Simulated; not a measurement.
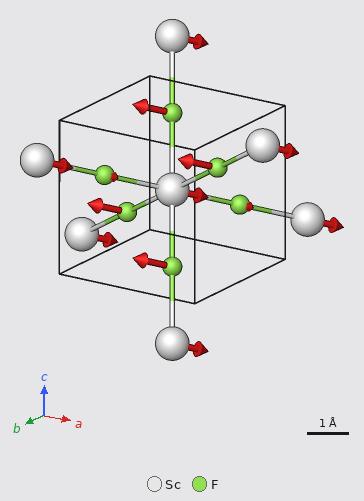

Normal modes of crystalline ScF3 (a generated structure), space group Pm-3m (No. 221), at the zone centre. The optical levels lie at 133 (×3), 195 (×3), 421 (×3) cm⁻¹. One mode is drawn. The red arrows give the relative displacements of the atoms. The picture is a ball-and-stick view of the cell of the calculation, seen from a free direction.

Method: DFT PBE, scalar-relativistic, plane waves, PAW. Settings: plane-wave cutoff 420 eV; k-point mesh 6 × 6 × 6; occupations fixed; no spin polarisation.

Frequencies are those without the non-analytic (LO–TO) term.

Q: To which level does it belong?

A: The level at 195 cm⁻¹. This is the T₁u mode (triply degenerate; one member of the set is drawn), optical level 2 of 3, counted from below, infrared-active by symmetry. All motion is along a; it mainly bends the F–Sc bonds; the kinetic energy is shared as F 60 %, Sc 40 %. Its infrared intensity is 15 (D/Å)²/amu for the set.

The PBE phonon run behind this needed 3.6 min of wall time on one thread of Arm Neoverse V1, with a peak memory of 0.7 GiB. The command was `dft run input.yaml --threads 1 --pin off --max-ram 2560MiB --backend cpu --events-out ev --progress --plain --runs-dir out`. The host was shared, and the program was a development build.
